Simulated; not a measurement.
Field-gradient calculation of Si₃N₄ (part 1 of 2)

Si₃N₄ (P31c, 28 atoms in the cell), computed with DFT, r2SCAN, plane-wave PAW, default files, scalar-relativistic, no spin polarisation.

It belongs to a series of runs on one base structure; here: functional r2SCAN at the relaxed positions. Figures and captions count atoms from 1; the log counts them from 0 in places.

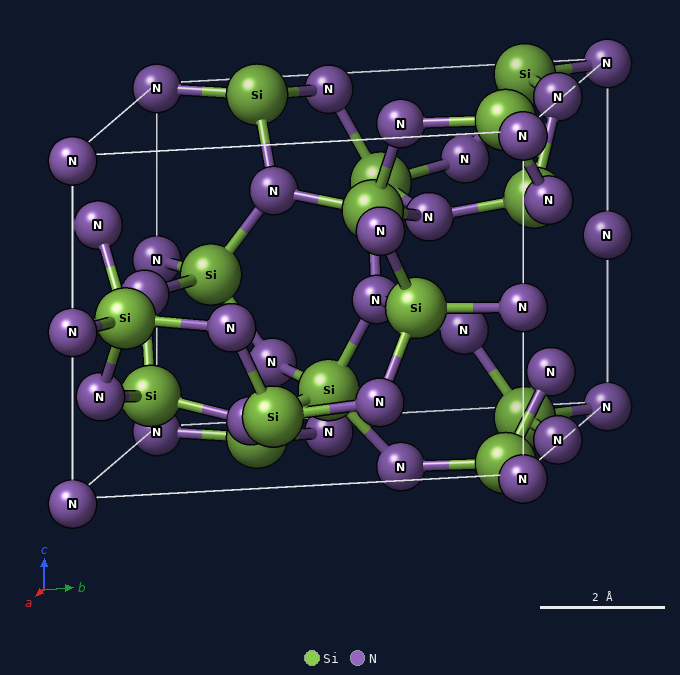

*The input geometry (ball-and-stick view of the cell of the calculation, seen slightly off an axis).*

## Input
```yaml
crystal:
  lattice:
    - [7.7696, 0.0, 0.0]
    - [-3.8848, 6.7286709772, 0.0]
    - [0.0, 0.0, 5.6318]
  atoms:
    - { symbol: Si, position: [0.082341493, 0.5119775728, 0.691036817] }
    - { symbol: Si, position: [0.4880224272, 0.5703639202, 0.691036817] }
    - { symbol: Si, position: [0.4296360798, 0.917658507, 0.691036817] }
    - { symbol: Si, position: [0.5119775728, 0.082341493, 0.191036817] }
    - { symbol: Si, position: [0.5703639202, 0.4880224272, 0.191036817] }
    - { symbol: Si, position: [0.917658507, 0.4296360798, 0.191036817] }
    - { symbol: Si, position: [0.2535346235, 0.1675289813, 0.4841335767] }
    - { symbol: Si, position: [0.8324710187, 0.0860056421, 0.4841335767] }
    - { symbol: Si, position: [0.9139943579, 0.7464653765, 0.4841335767] }
    - { symbol: Si, position: [0.1675289813, 0.2535346235, 0.9841335767] }
    - { symbol: Si, position: [0.0860056421, 0.8324710187, 0.9841335767] }
    - { symbol: Si, position: [0.7464653765, 0.9139943579, 0.9841335767] }
    - { symbol: "N", position: [0.0, 0.0, 0.4851059204] }
    - { symbol: "N", position: [0.0, 0.0, -0.0148940796] }
    - { symbol: "N", position: [0.3333333333, 0.6666666667, 0.6331320649] }
    - { symbol: "N", position: [0.6666666667, 0.3333333333, 0.1331320649] }
    - { symbol: "N", position: [0.6557402445, 0.6101162896, 0.4639161931] }
    - { symbol: "N", position: [0.3898837104, 0.0456239548, 0.4639161931] }
    - { symbol: "N", position: [0.9543760452, 0.3442597555, 0.4639161931] }
    - { symbol: "N", position: [0.6101162896, 0.6557402445, 0.9639161931] }
    - { symbol: "N", position: [0.0456239548, 0.3898837104, 0.9639161931] }
    - { symbol: "N", position: [0.3442597555, 0.9543760452, 0.9639161931] }
    - { symbol: "N", position: [0.3157955454, 0.3185861281, 0.7309340847] }
    - { symbol: "N", position: [0.6814138719, 0.9972094172, 0.7309340847] }
    - { symbol: "N", position: [0.0027905828, 0.6842044546, 0.7309340847] }
    - { symbol: "N", position: [0.3185861281, 0.3157955454, 0.2309340847] }
    - { symbol: "N", position: [0.9972094172, 0.6814138719, 0.2309340847] }
    - { symbol: "N", position: [0.6842044546, 0.0027905828, 0.2309340847] }
kpoints:
  mp_grid: { grid: [4, 4, 5] }
scf:
  occupations: { method: fermi_dirac, width: 0.02 }
hamiltonian:
  xc: r2scan
  pseudopotentials: { kind: paw }
output:
  forces: true
  stress: true
  populations: true
  efg:
    quadrupole_moments_barn: { "N": 0.02044 }
    contact_densities: true
```

Launched with:
```bash
dft run input.yaml --threads 1 --pin off --max-ram 2560MiB --backend cpu --events-out ev --progress --plain --runs-dir out
```

## Log
```
Engine: dft, aarch64-unknown-linux-gnu
Pseudopotentials: kind: paw
Pseudopotential: Si, paw, valence charge 4, recommended cutoff 500 eV (meta_gga), Si.paw
Pseudopotential: N, paw, valence charge 5, recommended cutoff 500 eV (meta_gga), N.paw
Functional definition: r2SCAN
  parameter k0 = 0.174
  parameter k1 = 0.065
  parameter a1 = 4.9479
  exchange = r2scan_x(k0 = k0, k1 = k1, a1 = a1)
  correlation = r2scan_c
Crystal: 28 atoms, lattice volume = 294.425 Å³
Basis set: ecut = 500 eV, 7479 PW (Γ), exchange–correlation on 240×240×180 points (64 copies of the dense FFT grid, shifted against one another)
Bands: 92, of which v1, the nominal top of the filled ones, is band 64 counted from 1 (63 counted from 0)
Symmetry: 6 space group operations
Space group: P31c (ITA 159), of the structure as read, at distance tolerance 6.7e-5 Å
k-points: 14 of 80 (time reversal used)
Non-local potential: Si, projectors of the file, l = 0: 2, l = 1: 2, l = 2: 2
Non-local potential: N, projectors of the file, l = 0: 2, l = 1: 2, l = 2: 1
PAW form: soft (Blöchl's): semilocal exchange-correlation on the pseudo side does not see the compensation charge
PAW frozen core: Si, regenerated for the run's functional (the file was generated under x = pbe(κ = 0.804, μ = 0.2195149727645171), c = pbe(β = 0.06672455060314922))
PAW frozen core: N, regenerated for the run's functional (the file was generated under x = pbe(κ = 0.804, μ = 0.2195149727645171), c = pbe(β = 0.06672455060314922))
PAW one-centre angular grid: Si, 302 points (default); XC on 160 Gauss nodes
PAW one-centre angular grid: N, 302 points (default); XC on 160 Gauss nodes
Initial density: superposition of atomic densities (neutral atoms: chi_scale 0, normalization atom), corrected by the library's trained network
Initial wavefunctions: pseudopotential atomic-orbital guess
Functional: x = r2scan, c = r2scan; τ floored in thin density (d = 2e-4 eV/Å³)
SCF iter   1: F=—  HF=-13860.794882 eV  |F-HF|=—  |Δ(HF+E_count)|=         —  Δρ=7.64e-3  dr2=1.57e-1  dr2_τ=3.13e0  ethr=1.77e-3  ⟨swp⟩=6.9  Hψ=6507  notcnv=0  defer=78
preconditioner: auto → Resta (q_TF=auto, 2.375 Å⁻¹)  ε∞=3.6  [insulator: Δε(μ)=5.349 eV  Ē_g=15.329 eV  σ=0.020 eV  W_gap=1.00  n_scr=58 (ndim 8)  ℏωp=24.5 eV  f_vac=0.029  D(μ)=0.00/eV (n_scr^D=0)  ε∞_Penn≈3.6]
SCF iter   2: F=—  HF=-13861.610561 eV  |F-HF|=—  |Δ(HF+E_count)|=   8.16e-1  Δρ=5.59e-3  dr2=6.29e-2  dr2_τ=1.63e-3  ethr=1.23e-4  ⟨swp⟩=3.0  Hψ=2550  notcnv=0  defer=307
SCF iter   3: F=—  HF=-13861.603488 eV  |F-HF|=—  |Δ(HF+E_count)|=   7.07e-3  Δρ=9.75e-4  dr2=1.99e-3  dr2_τ=4.69e-4  ethr=4.92e-5  ⟨swp⟩=2.1  Hψ=1787  notcnv=0  defer=307
SCF iter   4: F=—  HF=-13861.603846 eV  |F-HF|=—  |Δ(HF+E_count)|=   3.58e-4  Δρ=2.77e-4  dr2=1.56e-4  dr2_τ=4.52e-5  ethr=1.55e-6  ⟨swp⟩=2.0  Hψ=1879  notcnv=0  defer=307
SCF iter   5: F=—  HF=-13861.603831 eV  |F-HF|=—  |Δ(HF+E_count)|=   1.45e-5  Δρ=8.61e-5  dr2=1.47e-5  dr2_τ=1.73e-6  ethr=1.22e-7  ⟨swp⟩=2.0  Hψ=1834  notcnv=0  defer=307
SCF iter   6: F=—  HF=-13861.603508 eV  |F-HF|=—  |Δ(HF+E_count)|=   3.23e-4  Δρ=2.47e-5  dr2=1.55e-6  dr2_τ=1.03e-7  ethr=1.15e-8  ⟨swp⟩=2.0  Hψ=1773  notcnv=0  defer=307
SCF iter   7: F=—  HF=-13861.603509 eV  |F-HF|=—  |Δ(HF+E_count)|=   6.27e-7  Δρ=7.25e-6  dr2=1.84e-7  dr2_τ=1.99e-8  ethr=1.21e-9  ⟨swp⟩=2.0  Hψ=1873  notcnv=0  defer=307
SCF iter   8: F=-13861.603509 eV  HF=-13861.603509 eV  |F-HF|=1.64e-9  |Δ(HF+E_count)|=   2.14e-8  Δρ=2.66e-6  dr2=2.30e-8  dr2_τ=2.51e-9  ethr=7.81e-11  ⟨swp⟩=15.6  Hψ=7353  notcnv=0
SCF 1 converged in 8 iterations: F = -13861.603509 eV  dr2 = 2.30e-8
  greatest PAW one-centre occupation: 0.800 electrons in one spin orbital (limit 2), on the N atom at site 15 (counted from 0), in its partial waves of l = 0
SCF converged after 8 iterations
Free energy (F): -13861.603509 eV
Harris-Foulkes:  -13861.603509 eV  (|F-HF|=1.64e-9)
Internal energy: -13861.603509 eV  (E = F + TS)
E sigma→0 (E₀):  -13861.603509 eV
Fermi energy:    10.341092 eV
--- Per-component energies (eV) ---
  E_band       = 36.719887
  E_kinetic    = 2713.446183
  E_local      = -4292.588797  (includes V_loc(G=0)·N_el)
  E_nonlocal   = 996.919581
  E_hartree    = 1436.124270
  E_xc         = -1607.221174
  E_vxc        = -2004.890802  (∫ρ·V_xc dr)
  E_paw        = -8305.429820  (= ΣΔE_a)
  E_vpaw       = -356.557501  (= ΣTr[D̂ρ^β])
  E_aug_tail   = 0.000358  (compensation charges beyond the density's cutoff)
  E_vtau       = 108.143228  (kinetic-family band-sum trace: ∫τ·v_τ [+ j·A + Jᵃ·Aᵃ] dr)
  E_ewald      = -4801.463882
  E_core_change = -1.390229  (= ΣΔE_core)
  E_smearing   = -0.000000  (= −TS)
  E_closure    = 0.000000  (closes the sum)
  Σ components = -13861.603509   (vs F -13861.603509, Δ=0.00e0)
--- Forces (eV/Å), atoms counted from 1 ---
  atom   1  Si    -0.07407713     0.06384082     0.01464950
  atom   2  Si    -0.01824920    -0.09607309     0.01464950
  atom   3  Si     0.09232634     0.03223227     0.01464950
  atom   4  Si     0.09232634    -0.03223227     0.01464950
  atom   5  Si    -0.07407713    -0.06384082     0.01464950
  atom   6  Si    -0.01824920     0.09607309     0.01464950
  atom   7  Si    -0.01119672     0.03567614     0.00132026
  atom   8  Si    -0.02529808    -0.02753472     0.00132026
  atom   9  Si     0.03649481    -0.00814143     0.00132026
  atom  10  Si     0.03649481     0.00814143     0.00132026
  atom  11  Si    -0.01119672    -0.03567614     0.00132026
  atom  12  Si    -0.02529808     0.02753472     0.00132026
  atom  13  N     -0.00000000     0.00000000    -0.00471854
  atom  14  N      0.00000000    -0.00000000    -0.00471854
  atom  15  N      0.00000000    -0.00000000     0.16866733
  atom  16  N      0.00000000     0.00000000     0.16866733
  atom  17  N      0.03008643    -0.01490254    -0.02098840
  atom  18  N     -0.00213724     0.03350688    -0.02098840
  atom  19  N     -0.02794919    -0.01860434    -0.02098840
  atom  20  N     -0.02794919     0.01860434    -0.02098840
  atom  21  N      0.03008643     0.01490254    -0.02098840
  atom  22  N     -0.00213724    -0.03350688    -0.02098840
  atom  23  N     -0.06934787     0.01689248    -0.04962426
  atom  24  N      0.02004462    -0.06850326    -0.04962426
  atom  25  N      0.04930325     0.05161078    -0.04962426
  atom  26  N      0.04930325    -0.05161078    -0.04962426
  atom  27  N     -0.06934787    -0.01689248    -0.04962426
  atom  28  N      0.02004462     0.06850326    -0.04962426
  max |Σ_I F_I| component: 4.02e-5 eV/Å
--- Stress (GPa, compression-positive) ---
       -1.928384      -0.000000       0.000000
        0.000000      -1.928384      -0.000000
        0.000000       0.000000      -1.992363
  P = ⅓ Tr σ = -1.9497 GPa (-19.497 kbar)
```

Run time: the run behind this (28 atoms in its input) took 1.9 min of wall time on one thread of Arm Neoverse V2. The host was shared, so the time is rough. The program was a development build.
